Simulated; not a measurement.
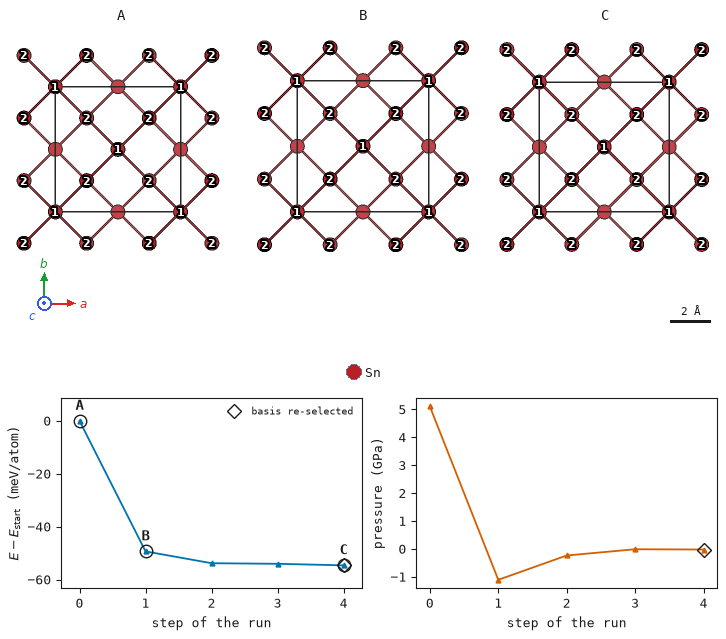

Frames of a relaxation of solid Sn (built on the diamond type), marked on the history of the run. The picture is a ball-and-stick view of the conventional cell (4 times the calculation's cell), seen along the c axis. Lengths and directions refer to the drawn axes.

The calculation used DFT, PBE, plane waves, PAW.

The input:
```yaml
crystal:
  lattice:
    - [0.0, 3.2100674967, 3.2100674967]
    - [3.2100674967, 0.0, 3.2100674967]
    - [3.2100674967, 3.2100674967, 0.0]
  atoms:
    - { symbol: Sn, position: [0.0, 0.0, 0.0] }
    - { symbol: Sn, position: [0.25, 0.25, 0.25] }
kpoints:
  mp_grid: { grid: [6, 6, 6] }
hamiltonian:
  xc: pbe
scf:
  occupations: { method: fermi_dirac, width: 0.02 }
relax:
  f_tol: 0.005
  cell: {}
output:
  write_density: true
  write_potential: true
  elf: true
  volumetric_format: npy
```

Launched with:
```bash
dft run input.yaml --threads 4 --pin off --max-ram 7372MiB --backend cpu --events-out ev --progress --plain --runs-dir out
```

Question: Describe the path.

Answer: Over 3 accepted moves (4 points after the start) the energy falls by 54.6 meV per atom. All forces vanish by symmetry, so only the cell relaxes. The pressure goes from 5.11 to −0.02 GPa. At 1 point the geometry stayed and the basis and grid were re-selected for the new cell (energy shift of 0.6 meV per atom at most each time). The atoms keep their places relative to the cell (all moves are under 0.005 Å). The volume changes by +11.5 %, with a = b = c 6.420 → 6.658 Å (+3.7 %). Some distances before and after: Sn1–Sn2 2.780 → 2.883 Å. The space group stays Fd-3m (No. 227). Energy changes below include the shifts from bases selected anew. From step 0 to 1: volume +15.3 %, energy −49.3 meV per atom. From step 1 to 4: volume −3.3 %, energy −5.3 meV per atom.

| step | E − E(0), meV/atom | pressure, GPa | volume, Å³/atom | note |
| --- | --- | --- | --- | --- |
| 0 | 0.00 | 5.11 | 33.078 |  |
| 1 | -49.33 | -1.11 | 38.141 |  |
| 2 | -53.80 | -0.23 | 37.130 |  |
| 3 | -54.02 | -0.01 | 36.897 |  |
| 4 | -54.61 | -0.02 | 36.897 | same geometry, new basis |

The PBE relaxation behind this (2 atoms in its input) needed 2.2 s on 4 threads of Intel Xeon Platinum 8375C (Ice Lake), with a peak memory of 0.4 GiB. The host was shared, and the program was a development build.
